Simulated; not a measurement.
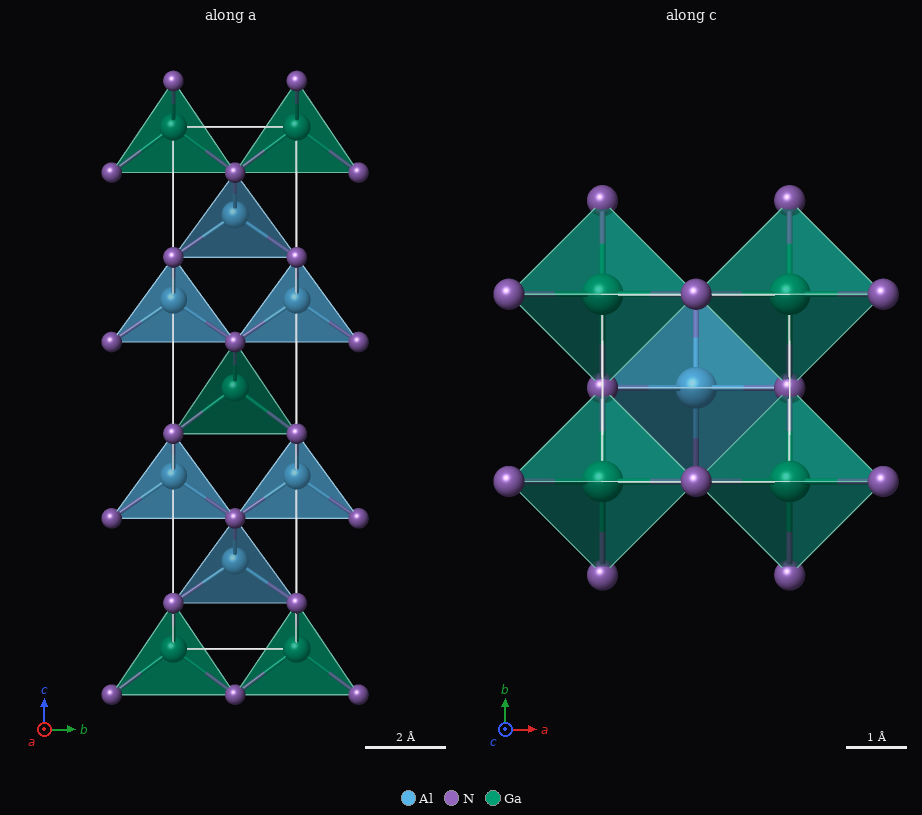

The crystal in a polyhedral representation, seen along the a axis and along the c axis. One conventional unit cell is framed, with atoms on its boundary repeated. Some neighbours outside the box are added.

Al$_{2}$GaN$_{3}$, space group I-4m2 (No. 119), a = 3.12 Å, b = 3.12 Å, c = 13.21 Å, α = 90.00°, β = 90.00°, γ = 90.00°.

Theory: difference of finished runs, DFT, HSE06, plane waves, PAW. Numerical settings: an energy cutoff of 420 eV.

Question: How large a gap does the method give, if there is one?

Answer: An insulator at this level, with a gap of 4.46 eV.

The structure was taken from a structure type filled with these elements by a generator (whether the compound takes this form wasn't checked). Earlier steps of the study, as a rule a relaxation of our own, may have changed the cell and positions, so they can lie some per cent off the listed ones. An electronic-structure calculation with the program was run on it.
